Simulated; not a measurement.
# Ni: what the fields show

The calculation's input:

```
crystal:
  lattice:
    - [4.5420070159, 0.0, 0.0]
    - [0.0, 4.5420070159, 0.0]
    - [0.0, 0.0, 4.5420070159]
  atoms:
    - { symbol: Ni, position: [1.0, 0.0, 1.0], spin: 0.609 }
    - { symbol: Ni, position: [0.5, 0.5, 0.5], spin: 0.609 }
    - { symbol: Ni, position: [0.25, 1.0, 0.5], spin: 0.599 }
    - { symbol: Ni, position: [0.75, 0.0, 0.5], spin: 0.599 }
    - { symbol: Ni, position: [0.5, 0.25, 1.0], spin: 0.599 }
    - { symbol: Ni, position: [0.5, 0.75, 1.0], spin: 0.599 }
    - { symbol: Ni, position: [0.0, 0.5, 0.25], spin: 0.599 }
    - { symbol: Ni, position: [0.0, 0.5, 0.75], spin: 0.599 }
hamiltonian:
  xc: blyp
  pseudopotentials:
    kind: paw
    paw:
      Ni: "pseudopotentials/Ni.paw"
basis:
  ecutwfc: 420
  fft_grid_basis: typed
kpoints:
  mp_grid: { grid: [8, 8, 8], shift: [0, 0, 0] }
magnetization:
  spin_polarized: true
scf:
  occupations: { method: fermi_dirac, width: 0.05 }
output:
  write_density: true
  write_potential: true
  elf: true
  volumetric_format: npy
```

Run with:

```sh
dft run input.yaml --threads 4 --pin off --max-ram 8192MiB --backend cpu --events-out ev --progress --plain --runs-dir out
```

Below, planes, directions and counts refer to the conventional cell (a = 4.54 Å, b = 4.54 Å, c = 4.54 Å, α = 90.00°, β = 90.00°, γ = 90.00°).

Space group Pm-3n; set up as Ni, A15; a generated structure, not necessarily the stable one; spin-polarised.

Theory: DFT, BLYP, plane waves (420 eV) with PAW, scalar-relativistic.

Core electrons are frozen (PAW), and the valence fields are smoothed inside the atomic spheres.

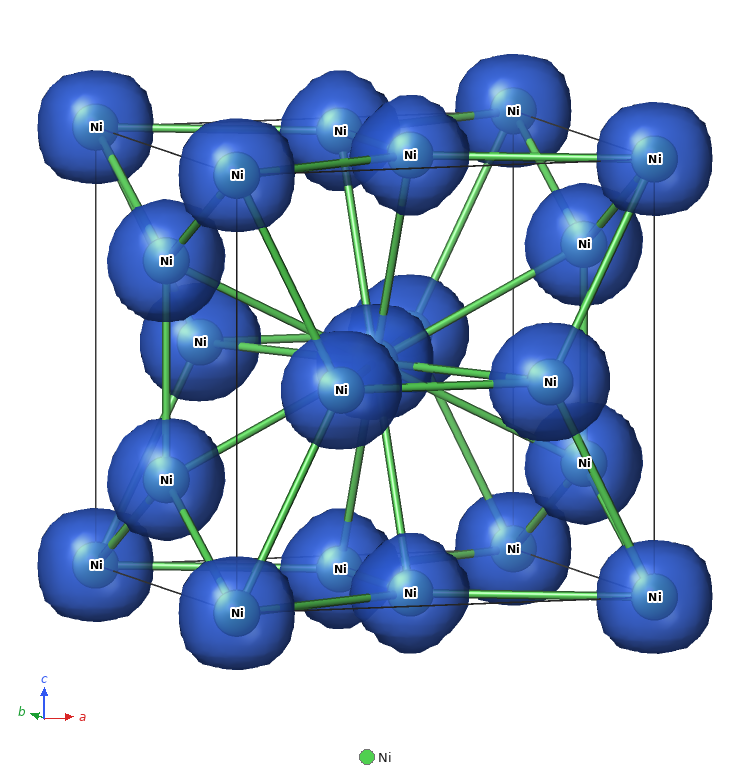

Figure 1. Isosurface of the spin density at +0.15 e/Å³ (blue), seen slightly off an axis. Sticks mark near contacts.

> Which atoms carry the moments, and with what signs?

The largest spin moments sit on Ni: +0.6 μB (×8) in one cell of 8 atoms: parallel main moments (a ferromagnetic arrangement) in this solution. The cell of the calculation (8 atoms) carries 4.8 μB of net spin moment.

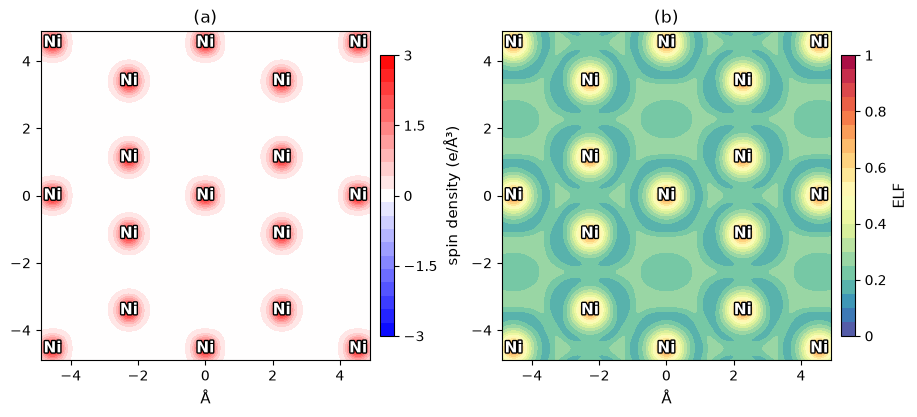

Figure 2. (a) spin density; (b) ELF on the (100) plane of the conventional cell.

> Describe what can be read from this map.

- The plane passes through Ni nuclei.
- Ni–Ni (2.27 Å): the ELF is about 0.20 at the midpoint: no localised pair shows between them.
- Ni–Ni (2.54 Å): the ELF is about 0.25 at the midpoint; no localised pair shows between them.
- The features right at Ni lie inside the PAW spheres, where the map follows smoothed inner orbitals and isn't to be read closely.

> Metal or insulator at this level of theory?

It is metallic or semimetallic at this level of theory: no gap opens.

The run behind this (8 atoms in its input) took 19 s of wall time on 4 threads of Arm Neoverse V2, with a peak memory of 0.79 GiB. The host was shared with other jobs. The program was a development build.
